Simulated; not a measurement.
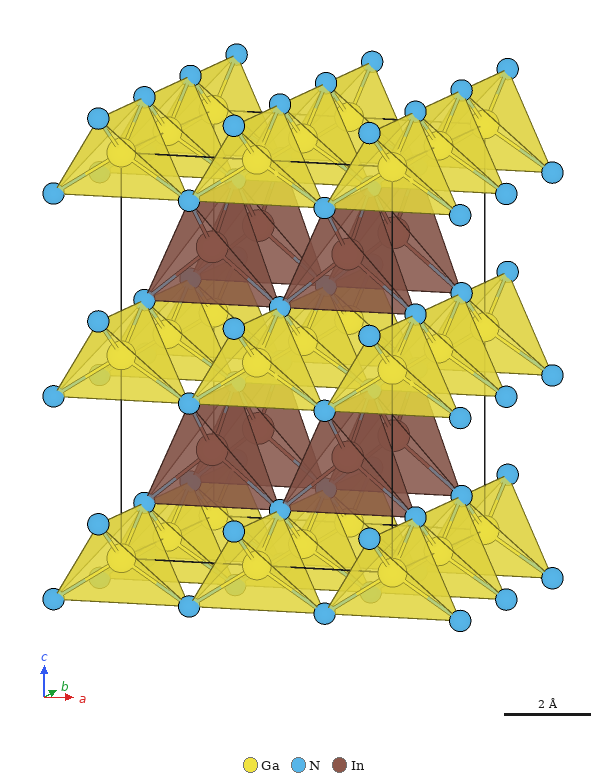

Figure 1. The starting structure (polyhedral view of the cell of the calculation, seen slightly off an axis; polyhedra are completed across the faces of the cell). An atom can appear more than once, as a periodic image.

**Molecular dynamics, with input and output: InGaN$_{2}$ (part 1 of 2)**

- system: InGaN$_{2}$ (32 atoms in the cell)
- method: DFT, r2SCAN, plane waves, PAW, no spin polarisation

The structure was built on a prototype by a generator; it need not be a known phase. The geometry comes from this level: r2SCAN. It belongs to a series of runs on one base structure; here: NVT, Nosé–Hoover thermostat at 1000 K.

Input file:
```yaml
crystal:
  lattice:
    - [6.680011404, 0.0, 0.0]
    - [0.0, 6.680011404, 0.0]
    - [0.0, 0.0, 9.5835588698]
  atoms:
    - { symbol: Ga, position: [0.0, 0.0, 0.0] }
    - { symbol: "N", position: [0.0, 0.25, 0.1099411845] }
    - { symbol: In, position: [0.25, 0.25, 0.25] }
    - { symbol: "N", position: [0.25, 0.0, 0.3900588155] }
    - { symbol: Ga, position: [0.0, 0.0, 0.5] }
    - { symbol: "N", position: [0.0, 0.25, 0.6099411845] }
    - { symbol: In, position: [0.25, 0.25, 0.75] }
    - { symbol: "N", position: [0.25, 0.0, 0.8900588155] }
    - { symbol: Ga, position: [0.0, 0.5, 0.0] }
    - { symbol: "N", position: [0.0, 0.75, 0.1099411845] }
    - { symbol: In, position: [0.25, 0.75, 0.25] }
    - { symbol: "N", position: [0.25, 0.5, 0.3900588155] }
    - { symbol: Ga, position: [0.0, 0.5, 0.5] }
    - { symbol: "N", position: [0.0, 0.75, 0.6099411845] }
    - { symbol: In, position: [0.25, 0.75, 0.75] }
    - { symbol: "N", position: [0.25, 0.5, 0.8900588155] }
    - { symbol: Ga, position: [0.5, 0.0, 0.0] }
    - { symbol: "N", position: [0.5, 0.25, 0.1099411845] }
    - { symbol: In, position: [0.75, 0.25, 0.25] }
    - { symbol: "N", position: [0.75, 0.0, 0.3900588155] }
    - { symbol: Ga, position: [0.5, 0.0, 0.5] }
    - { symbol: "N", position: [0.5, 0.25, 0.6099411845] }
    - { symbol: In, position: [0.75, 0.25, 0.75] }
    - { symbol: "N", position: [0.75, 0.0, 0.8900588155] }
    - { symbol: Ga, position: [0.5, 0.5, 0.0] }
    - { symbol: "N", position: [0.5, 0.75, 0.1099411845] }
    - { symbol: In, position: [0.75, 0.75, 0.25] }
    - { symbol: "N", position: [0.75, 0.5, 0.3900588155] }
    - { symbol: Ga, position: [0.5, 0.5, 0.5] }
    - { symbol: "N", position: [0.5, 0.75, 0.6099411845] }
    - { symbol: In, position: [0.75, 0.75, 0.75] }
    - { symbol: "N", position: [0.75, 0.5, 0.8900588155] }
kpoints:
  mp_grid: { grid: [2, 2, 2] }
hamiltonian:
  xc: r2scan
scf:
  occupations: { method: fermi_dirac, width: 0.086 }
md:
  ensemble: nvt_nose_hoover
  temperature: 1000
  timestep: 2.0
  n_steps: 40
  initial_velocities: maxwell_boltzmann
  seed: 1939
```

Hardware: 4 threads of Intel Xeon (Granite Rapids), 16 GiB of memory available, shared host.

Command:
```bash
dft run input.yaml --threads 4 --pin off --max-ram 3686MiB --backend cpu --events-out ev --progress --plain --runs-dir out
```

The program's output:
```
Warning: md: disabling space-group detection — thermal motion breaks the input geometry's symmetry, so no spatial operation reduces the k-mesh or symmetrises the density; time reversal is kept, so that k and −k are solved as one point where they differ and the mesh holds both, and exact exchange and, on two spinor components, a DFT+U term hold to it where the run has them: on two components no moment then forms, and a state that bears one, which a typed moment (crystal.atoms[].spin; refused beside efield: under a hybrid functional) reaches, can lie lower, under hf by electronvolts; crystal.symmetry.detect: false (a key that needs symmetry detection or time reversal refuses this as the deck is read) with time_reversal: false beside it drops time reversal too
Engine: dft, x86_64-unknown-linux-gnu
Pseudopotentials: kind: paw
Pseudopotential: Ga, paw, valence charge 13, recommended cutoff 500 eV (meta_gga), Ga.paw
Pseudopotential: N, paw, valence charge 5, recommended cutoff 500 eV (meta_gga), N.paw
Pseudopotential: In, paw, valence charge 13, recommended cutoff 500 eV (meta_gga), In.paw
Functional definition: r2SCAN
  parameter k0 = 0.174
  parameter k1 = 0.065
  parameter a1 = 4.9479
  exchange = r2scan_x(k0 = k0, k1 = k1, a1 = a1)
  correlation = r2scan_c
Crystal: 32 atoms, lattice volume = 427.643 Å³
Basis set: ecut = 500 eV, 10843 PW (Γ), exchange–correlation on 200×200×288 points (64 copies of the dense FFT grid, shifted against one another)
Bands: 176, of which v1, the nominal top of the filled ones, is band 144 counted from 1 (143 counted from 0)
Symmetry: 1 space group operations
k-points: 8
Non-local potential: Ga, projectors of the file, l = 0: 2, l = 1: 2, l = 2: 3, l = 3: 1
Non-local potential: N, projectors of the file, l = 0: 2, l = 1: 2, l = 2: 1
Non-local potential: In, projectors of the file, l = 0: 2, l = 1: 2, l = 2: 2, l = 3: 2
PAW form: soft (Blöchl's): semilocal exchange-correlation on the pseudo side does not see the compensation charge
PAW frozen core: Ga, regenerated for the run's functional (the file was generated under x = pbe(κ = 0.804, μ = 0.2195149727645171), c = pbe(β = 0.06672455060314922))
PAW frozen core: N, regenerated for the run's functional (the file was generated under x = pbe(κ = 0.804, μ = 0.2195149727645171), c = pbe(β = 0.06672455060314922))
PAW frozen core: In, regenerated for the run's functional (the file was generated under x = pbe(κ = 0.804, μ = 0.2195149727645171), c = pbe(β = 0.06672455060314922))
PAW one-centre angular grid: Ga, 590 points (default); XC on 160 Gauss nodes
PAW one-centre angular grid: N, 302 points (default); XC on 160 Gauss nodes
PAW one-centre angular grid: In, 590 points (default); XC on 289 of its mesh's 2783 points in the sphere
Initial density: superposition of atomic densities (neutral atoms: chi_scale 0, normalization atom), corrected by the library's trained network
Initial wavefunctions: pseudopotential atomic-orbital guess
Functional: x = r2scan, c = r2scan; τ floored in thin density (d = 2e-4 eV/Å³)
SCF iter   1: F=—  HF=-81382.993568 eV  |F-HF|=—  |Δ(HF+E_count)|=         —  Δρ=1.09e-2  dr2=2.50e-1  dr2_τ=1.33e0  ethr=1.77e-3  ⟨swp⟩=5.4  Hψ=5193  notcnv=0  defer=53
preconditioner: auto → Resta (q_TF=auto, 2.554 Å⁻¹)  ε∞=4.4  [insulator: Δε(μ)=0.635 eV  Ē_g=16.521 eV  σ=0.086 eV  W_gap=0.95  n_scr=122 (ndim 8)  ℏωp=30.5 eV  f_vac=0.001  D(μ)=0.22/eV (n_scr^D=0)  ε∞_Penn≈4.4]
SCF iter   2: F=—  HF=-81383.427949 eV  |F-HF|=—  |Δ(HF+E_count)|=   4.34e-1  Δρ=5.47e-3  dr2=8.35e-2  dr2_τ=2.01e-3  ethr=8.67e-5  ⟨swp⟩=2.0  Hψ=2826  notcnv=0  defer=206
SCF iter   3: F=—  HF=-81383.423935 eV  |F-HF|=—  |Δ(HF+E_count)|=   4.01e-3  Δρ=2.76e-3  dr2=1.39e-2  dr2_τ=1.13e-3  ethr=2.90e-5  ⟨swp⟩=2.0  Hψ=2175  notcnv=0  defer=126
automatic band count: iteration 3 solves 166 bands in place of 176: the levels show a gap, and the empty bands left out lie too high to hold charge; the band table lists the bands solved (type scf.n_extra_bands for more)
SCF iter   4: F=—  HF=-81383.423598 eV  |F-HF|=—  |Δ(HF+E_count)|=   3.37e-4  Δρ=4.02e-4  dr2=4.58e-4  dr2_τ=7.45e-5  ethr=4.82e-6  ⟨swp⟩=2.1  Hψ=2023  notcnv=0  defer=126
SCF iter   5: F=—  HF=-81383.423850 eV  |F-HF|=—  |Δ(HF+E_count)|=   2.52e-4  Δρ=1.10e-4  dr2=4.61e-5  dr2_τ=1.74e-6  ethr=1.59e-7  ⟨swp⟩=2.5  Hψ=2228  notcnv=0  defer=126
SCF iter   6: F=—  HF=-81383.423810 eV  |F-HF|=—  |Δ(HF+E_count)|=   3.97e-5  Δρ=2.92e-5  dr2=3.18e-6  dr2_τ=2.55e-7  ethr=1.60e-8  ⟨swp⟩=2.0  Hψ=2354  notcnv=0  defer=126
SCF iter   7: F=—  HF=-81383.423439 eV  |F-HF|=—  |Δ(HF+E_count)|=   3.71e-4  Δρ=1.03e-5  dr2=3.83e-7  dr2_τ=4.90e-8  ethr=1.11e-9  ⟨swp⟩=2.0  Hψ=2346  notcnv=0  defer=126
SCF iter   8: F=—  HF=-81383.423439 eV  |F-HF|=—  |Δ(HF+E_count)|=   3.89e-8  Δρ=2.92e-6  dr2=3.76e-8  dr2_τ=1.71e-9  ethr=1.33e-10  ⟨swp⟩=2.0  Hψ=2322  notcnv=0  defer=126
SCF iter   9: F=-81383.423439 eV  HF=-81383.423439 eV  |F-HF|=3.78e-9  |Δ(HF+E_count)|=   1.95e-8  Δρ=1.30e-6  dr2=7.60e-9  dr2_τ=6.73e-10  ethr=1.11e-11  ⟨swp⟩=3.9  Hψ=3880  notcnv=0
SCF 1 converged in 9 iterations: F = -81383.423439 eV  dr2 = 7.60e-9
  greatest PAW one-centre occupation: 0.995 electrons in one spin orbital (limit 2), on the Ga atom at site 28 (counted from 0), in its partial waves of l = 2
md step     0: t =     0.00 fs  T =  1000.0 K  F+E_penalty+E_count = -81383.42343944 eV  E_kin = 4.007060 eV  conserved = -81379.41637947 eV  (9 SCF iters)
Initial density: handed on by an earlier stage of this run
Initial wavefunctions: those handed on with the density
iter 1 solved again at ethr=1.17e-5 eV; its pass at ethr=3.10e-3 eV (dr2=3.37e-2 eV) is discarded
SCF iter   1: F=—  HF=-81383.281189 eV  |F-HF|=—  |Δ(HF+E_count)|=         —  Δρ=2.96e-3  dr2=3.51e-2  dr2_τ=2.47e-1  ethr=1.17e-5  ⟨swp⟩=3.2  Hψ=6794  notcnv=0  defer=2
automatic band count: iteration 1 solves 166 bands in place of 176: the levels show a gap, and the empty bands left out lie too high to hold charge; the band table lists the bands solved (type scf.n_extra_bands for more)
preconditioner: auto → Resta (q_TF=auto, 2.554 Å⁻¹)  ε∞=4.8  [insulator: Δε(μ)=0.630 eV  Ē_g=15.590 eV  σ=0.086 eV  W_gap=0.94  n_scr=122 (ndim 8)  ℏωp=30.5 eV  f_vac=0.002  D(μ)=0.22/eV (n_scr^D=0)  ε∞_Penn≈4.8]
SCF iter   2: F=—  HF=-81383.309982 eV  |F-HF|=—  |Δ(HF+E_count)|=   2.88e-2  Δρ=1.57e-3  dr2=9.05e-3  dr2_τ=2.65e-4  ethr=1.17e-5  ⟨swp⟩=2.0  Hψ=2563  notcnv=0  defer=3
SCF iter   3: F=—  HF=-81383.308902 eV  |F-HF|=—  |Δ(HF+E_count)|=   1.08e-3  Δρ=5.28e-4  dr2=1.30e-3  dr2_τ=1.93e-4  ethr=3.14e-6  ⟨swp⟩=2.0  Hψ=2310  notcnv=0  defer=3
SCF iter   4: F=—  HF=-81383.308830 eV  |F-HF|=—  |Δ(HF+E_count)|=   7.21e-5  Δρ=2.04e-4  dr2=1.36e-4  dr2_τ=2.22e-5  ethr=4.51e-7  ⟨swp⟩=2.0  Hψ=2419  notcnv=0  defer=3
SCF iter   5: F=—  HF=-81383.308860 eV  |F-HF|=—  |Δ(HF+E_count)|=   3.01e-5  Δρ=8.26e-5  dr2=2.28e-5  dr2_τ=1.01e-6  ethr=4.72e-8  ⟨swp⟩=2.0  Hψ=2428  notcnv=0  defer=3
SCF iter   6: F=—  HF=-81383.308489 eV  |F-HF|=—  |Δ(HF+E_count)|=   3.71e-4  Δρ=2.64e-5  dr2=2.80e-6  dr2_τ=3.65e-7  ethr=7.93e-9  ⟨swp⟩=2.0  Hψ=2452  notcnv=0  defer=3
SCF iter   7: F=—  HF=-81383.308489 eV  |F-HF|=—  |Δ(HF+E_count)|=   5.94e-7  Δρ=9.59e-6  dr2=3.10e-7  dr2_τ=2.51e-8  ethr=9.72e-10  ⟨swp⟩=2.0  Hψ=2447  notcnv=0  defer=3
SCF iter   8: F=—  HF=-81383.308489 eV  |F-HF|=—  |Δ(HF+E_count)|=   1.37e-7  Δρ=3.38e-6  dr2=5.05e-8  dr2_τ=5.06e-9  ethr=1.08e-10  ⟨swp⟩=2.0  Hψ=2461  notcnv=0  defer=3
SCF iter   9: F=-81383.308489 eV  HF=-81383.308489 eV  |F-HF|=9.31e-10  |Δ(HF+E_count)|=   3.87e-9  Δρ=1.02e-6  dr2=4.63e-9  dr2_τ=6.49e-10  ethr=1.11e-11  ⟨swp⟩=4.0  Hψ=4130  notcnv=0
SCF 2 converged in 9 iterations: F = -81383.308489 eV  dr2 = 4.63e-9
  greatest PAW one-centre occupation: 0.995 electrons in one spin orbital (limit 2), on the Ga atom at site 24 (counted from 0), in its partial waves of l = 2
md step     1: t =     2.00 fs  T =   971.5 K  F+E_penalty+E_count = -81383.30848871 eV  E_kin = 3.893027 eV  conserved = -81379.41547272 eV  (9 SCF iters)
[... from here on the SCF iterations and repeated set-up lines of each step are left out, up to the last step ...]
SCF 3 converged in 9 iterations: F = -81382.980505 eV  dr2 = 4.07e-9
md step     2: t =     4.00 fs  T =   890.5 K  F+E_penalty+E_count = -81382.98050454 eV  E_kin = 3.568333 eV  conserved = -81379.41229583 eV  (9 SCF iters)
SCF 4 converged in 9 iterations: F = -81382.492974 eV  dr2 = 3.43e-9
md step     3: t =     6.00 fs  T =   770.3 K  F+E_penalty+E_count = -81382.49297360 eV  E_kin = 3.086616 eV  conserved = -81379.40688090 eV  (9 SCF iters)
SCF 5 converged in 9 iterations: F = -81381.934449 eV  dr2 = 2.86e-9
md step     4: t =     8.00 fs  T =   632.9 K  F+E_penalty+E_count = -81381.93444946 eV  E_kin = 2.535892 eV  conserved = -81379.39993024 eV  (9 SCF iters)
SCF 6 converged in 6 iterations: F = -81381.415601 eV  dr2 = 1.45e-8
md step     5: t =    10.00 fs  T =   505.4 K  F+E_penalty+E_count = -81381.41560101 eV  E_kin = 2.025042 eV  conserved = -81379.39328269 eV  (6 SCF iters)
SCF 7 converged in 4 iterations: F = -81381.040182 eV  dr2 = 5.25e-9
md step     6: t =    12.00 fs  T =   413.1 K  F+E_penalty+E_count = -81381.04018242 eV  E_kin = 1.655335 eV  conserved = -81379.38938227 eV  (4 SCF iters)
SCF 8 converged in 4 iterations: F = -81380.868723 eV  dr2 = 1.30e-8
md step     7: t =    14.00 fs  T =   370.8 K  F+E_penalty+E_count = -81380.86872316 eV  E_kin = 1.485924 eV  conserved = -81379.38962140 eV  (4 SCF iters)
SCF 9 converged in 5 iterations: F = -81380.898216 eV  dr2 = 4.76e-9
md step     8: t =    16.00 fs  T =   378.0 K  F+E_penalty+E_count = -81380.89821592 eV  E_kin = 1.514771 eV  conserved = -81379.39321797 eV  (5 SCF iters)
SCF 10 converged in 4 iterations: F = -81381.072947 eV  dr2 = 1.31e-8
md step     9: t =    18.00 fs  T =   421.4 K  F+E_penalty+E_count = -81381.07294687 eV  E_kin = 1.688629 eV  conserved = -81379.39805237 eV  (4 SCF iters)
SCF 11 converged in 8 iterations: F = -81381.315329 eV  dr2 = 1.54e-8
md step    10: t =    20.00 fs  T =   482.2 K  F+E_penalty+E_count = -81381.31532870 eV  E_kin = 1.932087 eV  conserved = -81379.40230595 eV  (8 SCF iters)
SCF 12 converged in 4 iterations: F = -81381.553897 eV  dr2 = 2.02e-8
md step    11: t =    22.00 fs  T =   542.7 K  F+E_penalty+E_count = -81381.55389702 eV  E_kin = 2.174693 eV  conserved = -81379.40518445 eV  (4 SCF iters)
SCF 13 converged in 4 iterations: F = -81381.737126 eV  dr2 = 1.55e-8
md step    12: t =    24.00 fs  T =   590.2 K  F+E_penalty+E_count = -81381.73712594 eV  E_kin = 2.364957 eV  conserved = -81379.40665238 eV  (4 SCF iters)
SCF 14 converged in 4 iterations: F = -81381.835577 eV  dr2 = 1.37e-8
md step    13: t =    26.00 fs  T =   617.2 K  F+E_penalty+E_count = -81381.83557680 eV  E_kin = 2.472970 eV  conserved = -81379.40698110 eV  (4 SCF iters)
SCF 15 converged in 4 iterations: F = -81381.838720 eV  dr2 = 2.03e-8
md step    14: t =    28.00 fs  T =   620.8 K  F+E_penalty+E_count = -81381.83871950 eV  E_kin = 2.487555 eV  conserved = -81379.40648101 eV  (4 SCF iters)
SCF 16 converged in 4 iterations: F = -81381.750561 eV  dr2 = 2.23e-8
md step    15: t =    30.00 fs  T =   602.0 K  F+E_penalty+E_count = -81381.75056054 eV  E_kin = 2.412068 eV  conserved = -81379.40540605 eV  (4 SCF iters)
SCF 17 converged in 4 iterations: F = -81381.585691 eV  dr2 = 2.32e-8
md step    16: t =    32.00 fs  T =   564.1 K  F+E_penalty+E_count = -81381.58569127 eV  E_kin = 2.260486 eV  conserved = -81379.40396369 eV  (4 SCF iters)
SCF 18 converged in 4 iterations: F = -81381.365976 eV  dr2 = 1.16e-8
md step    17: t =    34.00 fs  T =   512.6 K  F+E_penalty+E_count = -81381.36597589 eV  E_kin = 2.054141 eV  conserved = -81379.40232323 eV  (4 SCF iters)
SCF 19 converged in 4 iterations: F = -81381.117645 eV  dr2 = 1.19e-8
md step    18: t =    36.00 fs  T =   453.9 K  F+E_penalty+E_count = -81381.11764490 eV  E_kin = 1.818806 eV  conserved = -81379.40064322 eV  (4 SCF iters)
SCF 20 converged in 4 iterations: F = -81380.868572 eV  dr2 = 9.34e-9
md step    19: t =    38.00 fs  T =   394.8 K  F+E_penalty+E_count = -81380.86857236 eV  E_kin = 1.582033 eV  conserved = -81379.39905054 eV  (4 SCF iters)
SCF 21 converged in 8 iterations: F = -81380.646002 eV  dr2 = 1.87e-8
md step    20: t =    40.00 fs  T =   342.1 K  F+E_penalty+E_count = -81380.64600230 eV  E_kin = 1.370942 eV  conserved = -81379.39760271 eV  (8 SCF iters)
SCF 22 converged in 4 iterations: F = -81380.475255 eV  dr2 = 2.26e-8
md step    21: t =    42.00 fs  T =   302.2 K  F+E_penalty+E_count = -81380.47525544 eV  E_kin = 1.210972 eV  conserved = -81379.39629116 eV  (4 SCF iters)
SCF 23 converged in 4 iterations: F = -81380.379280 eV  dr2 = 1.32e-8
md step    22: t =    44.00 fs  T =   280.8 K  F+E_penalty+E_count = -81380.37927966 eV  E_kin = 1.125347 eV  conserved = -81379.39516616 eV  (4 SCF iters)
SCF 24 converged in 4 iterations: F = -81380.377052 eV  dr2 = 2.61e-8
md step    23: t =    46.00 fs  T =   282.8 K  F+E_penalty+E_count = -81380.37705189 eV  E_kin = 1.133286 eV  conserved = -81379.39456804 eV  (4 SCF iters)
SCF 25 converged in 4 iterations: F = -81380.477860 eV  dr2 = 1.70e-8
md step    24: t =    48.00 fs  T =   310.5 K  F+E_penalty+E_count = -81380.47785973 eV  E_kin = 1.244271 eV  conserved = -81379.39513256 eV  (4 SCF iters)
SCF 26 converged in 4 iterations: F = -81380.671959 eV  dr2 = 2.30e-8
md step    25: t =    50.00 fs  T =   361.6 K  F+E_penalty+E_count = -81380.67195933 eV  E_kin = 1.449093 eV  conserved = -81379.39728423 eV  (4 SCF iters)
SCF 27 converged in 4 iterations: F = -81380.924836 eV  dr2 = 1.94e-8
md step    26: t =    52.00 fs  T =   427.9 K  F+E_penalty+E_count = -81380.92483581 eV  E_kin = 1.714486 eV  conserved = -81379.40061915 eV  (4 SCF iters)
SCF 28 converged in 4 iterations: F = -81381.183442 eV  dr2 = 1.30e-8
md step    27: t =    54.00 fs  T =   496.4 K  F+E_penalty+E_count = -81381.18344192 eV  E_kin = 1.989014 eV  conserved = -81379.40396854 eV  (4 SCF iters)
SCF 29 converged in 4 iterations: F = -81381.393492 eV  dr2 = 8.53e-9
md step    28: t =    56.00 fs  T =   553.9 K  F+E_penalty+E_count = -81381.39349175 eV  E_kin = 2.219411 eV  conserved = -81379.40616559 eV  (4 SCF iters)
SCF 30 converged in 4 iterations: F = -81381.517159 eV  dr2 = 1.50e-8
md step    29: t =    58.00 fs  T =   590.9 K  F+E_penalty+E_count = -81381.51715943 eV  E_kin = 2.367645 eV  conserved = -81379.40671035 eV  (4 SCF iters)
SCF 31 converged in 8 iterations: F = -81381.541548 eV  dr2 = 2.73e-8
md step    30: t =    60.00 fs  T =   603.8 K  F+E_penalty+E_count = -81381.54154802 eV  E_kin = 2.419557 eV  conserved = -81379.40581618 eV  (8 SCF iters)
SCF 32 converged in 4 iterations: F = -81381.476493 eV  dr2 = 2.68e-8
```

Time and hardware: the r2SCAN dynamics run behind this (32 atoms in its input) took 5.5 min of wall time on 4 threads of Intel Xeon 6975P-C (Granite Rapids). The machine was shared, so the time is rough. The program was a development build.
